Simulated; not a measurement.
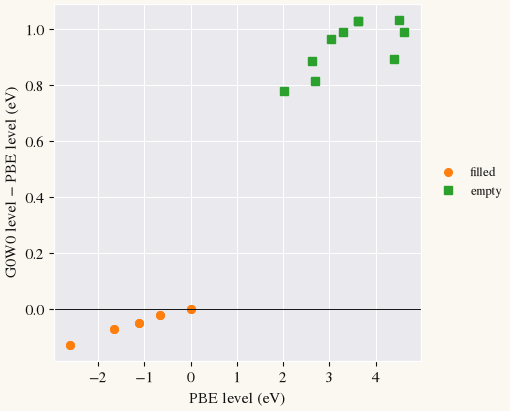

Change of each level from PBE to G0W0 against its PBE energy, both sets counted from their own valence top.

System: zincblende BeTe, space group F-43m (No. 216), 2 atoms in the primitive cell, relaxed with r2SCAN; cubic a = 5.657 Å. Starting point: PBE, built-in PAW set, no spin polarisation, no spin-orbit coupling, 4×4×4 k mesh, 420 eV cutoff, fixed occupations. Many-body step: G0W0 with empty bands 135, screening cutoff 120 eV and frequency treatment contour deformation.

**What does G0W0 do to the gap?**

Over the k points that were corrected, the smallest gap goes from 2.01 eV in PBE (Γ to X) to 2.79 eV in G0W0 (Γ to X), a change of +0.78 eV (+39 %).

**Is the correction a rigid shift of the empty levels?**

Counted from the valence top, the lowest empty level moves by +1.03 eV at Γ, +0.97 eV at L and +0.78 eV at X; over the 5 points that were corrected the shifts run from +0.78 to +1.03 eV: a spread of 0.25 eV on a mean of 0.93 eV, so one scissor shift describes this level only roughly. Only two empty levels a point were corrected, so a higher one could drop under them. The top filled level also moves against the valence top, by −0.13 eV at X.

**What are the quasiparticle weights at the band edges?**

The quasiparticle weight (renormalisation factor) lies between 0.77 and 0.80 for the top filled and first empty levels.

```
k point  PBE direct gap (eV)  G0W0 direct gap (eV)
      Γ                 3.63                  4.66
      L                 4.15                  5.17
      X                 4.60                  5.51
```

The k mesh is coarse (spacing up to 0.48 Å⁻¹), so the values aren't converged. Spin-orbit coupling is left out, which matters for Te. Bands, cutoffs and mesh are finite, so these values aren't at the basis limit.

Run time: the run behind this (2 atoms in its input) took 9.6 s of wall time on 2 threads of Arm Neoverse V2, with a peak memory of 0.38 GiB. Command: `dft run input.yaml --threads 2 --pin off --max-ram 2211MiB --backend cpu --events-out ev --progress --plain --runs-dir out`. The host was shared with other jobs. The program was a development build.
